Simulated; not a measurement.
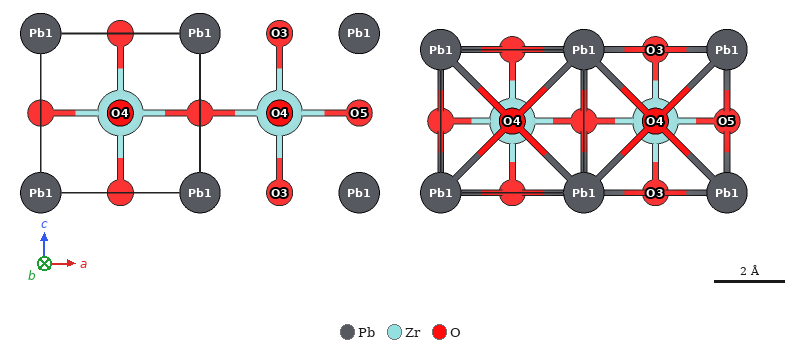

Two geometries of a crystal of ZrPbO3 (built on the cubic perovskite type), drawn at one scale. One is the start of a relaxation, the other its converged end. A ball-and-stick model of the cell of the calculation, repeated 2 × 1 × 1 with one cell outlined, seen along the b axis.

These are results of DFT, PBEsol, plane waves, PAW, not measurements. (plane-wave cutoff 420 eV; k-point mesh 4 × 4 × 4; occupations fermi dirac; smearing width 0.03 eV; no spin polarisation; cell and atoms relaxed; force threshold 0.01 eV/Å; at most 120 steps)

Which of the two is the end point?

The right one is the relaxed one. No atom moves by more than 0.005 Å relative to the cell. The volume changes by −27.4 %, with a = b = c 4.608 → 4.142 Å (−10.1 %). Near-neighbour distances that change, for instance: O–Pb 3.259 → 2.929 Å, O–Zr 2.304 → 2.071 Å. The space group stays Pm-3m (No. 221). After 5 accepted moves (7 points after the start) the energy has fallen by 598 meV per atom. All forces vanish by symmetry, so only the cell relaxes. The pressure goes from −26.68 to 0.00 GPa. The SCF was repeated twice at an unchanged geometry on a basis and grid sized afresh for the cell, which shifted the energy by 3.9 meV per atom at most.

Run time: a run of the PBEsol relaxation behind this (5 atoms in its input) took 5.4 s of wall time on 2 threads of AMD EPYC 7R13 (Zen 3), with a peak memory of 0.52 GiB. Command: `dft run input.yaml --threads 2 --pin off --max-ram 29491MiB --backend cpu --events-out ev --progress --plain --runs-dir out`. The host was shared, and the program was a development build.
